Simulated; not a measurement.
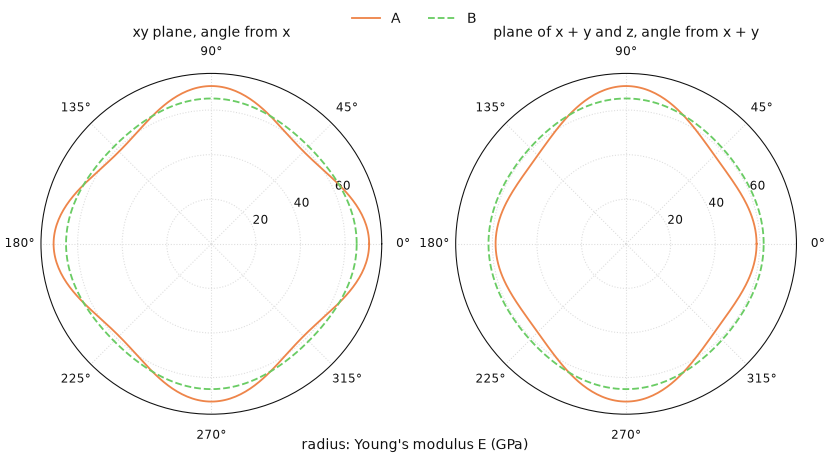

The figure compares two calculations of the directional Young's modulus. The first is for BaF₂, space group Fm-3m (No. 225) (cell built by us, not taken from a database).

Structure:
```xyz
3
Lattice="0.0000 3.1228 3.1228 3.1228 0.0000 3.1228 3.1228 3.1228 0.0000" Properties=species:S:1:pos:R:3 pbc="T T T"
Ba    0.0000    0.0000    0.0000
F     1.5614    1.5614    1.5614
F     4.6842    4.6842    4.6842
```

Calculation: elastic stress-strain coefficients at zero temperature from small strains of the given cell, Voigt order xx yy zz yz xz xy, Cartesian axes of the cell vectors; plane waves with PAW datasets, Γ-centred k mesh. Level: PBE, no spin polarisation.

- wave cutoff: 420 eV
- k mesh: 6×6×6
- occupations: fixed
- ions: relaxed
- strain amplitude: 0.002

In the second, Ba is replaced by Pb on all its sites, which gives PbF₂ in the same structure (cell of 17.95 Å³/atom against 20.30). The second calculation uses k mesh 8×8×8.

> Which of A and B is the second calculation, and what did the change do?

A. The bulk modulus rises from 54.0 to 67.6 GPa (+25 %), the shear modulus falls from 23.9 to 22.7 GPa (−5.0 %), the least Young's modulus over all directions falls from 60.7 to 55.4 GPa (−8.7 %) and the largest rises from 65.2 to 70.8 GPa (+8.6 %).

Time and hardware: of two timed runs behind this (PBE elastic-constant; inputs of 3 atoms), the shorter needed 12 s of wall time and the longer 18 s, on one thread (processor not recorded). Launch command: `dft run input.yaml --threads 1 --pin off --max-ram 1228MiB --backend cpu --events-out ev --progress --plain --runs-dir out`. The program was a development build.
